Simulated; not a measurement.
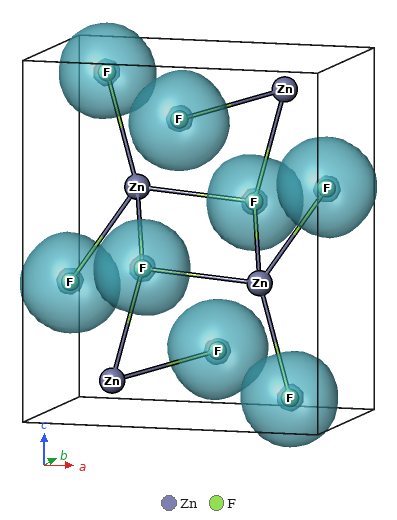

The picture shows: ZnF$_{2}$. Isosurface of the electron localisation function at 0.6 (cyan), seen slightly off an axis. Core shells and regions of very low density are left out. Sticks mark near contacts.

Space group Pnma; a generated structure, not necessarily the stable one; computed pressure about 22 GPa in this cell.

Theory: DFT LDA, scalar-relativistic, plane waves, PAW.

Question: What do the ELF domains correspond to?

Answer: The ELF exceeds this value in eight regions wrapped around F (the valence shell of each), counted in one cell of 12 atoms. Any copies at cell faces, edges or corners count once. Profiles from the grid: Zn–F (1.97 Å): the ELF peaks at about 0.80 in the valence shell of F, 0.6 Å from its nucleus, and is about 0.15 at the midpoint; no shared electron pair shows on this line. Zn–F (2.04 Å): the ELF peaks at about 0.80 in the valence shell of F, 0.6 Å from its nucleus, and is about 0.15 at the midpoint (no shared electron pair shows on this line).

Question: Does the calculation make it a metal, or give it a gap?

Answer: It is gapped, with a Kohn–Sham gap of 4.3 eV on the k-point mesh, an upper bound to the gap of this method.

The LDA cell relaxation behind this (12 atoms in its input) took 2.3 min on 3 threads of Intel Xeon Platinum 8259CL (Skylake/Cascade Lake), with a peak memory of 0.81 GiB. The command was `dft run input.yaml --threads 3 --pin off --max-ram 8192MiB --backend cpu --events-out ev --progress --plain --runs-dir out`. The host was shared, and the program was a development build.
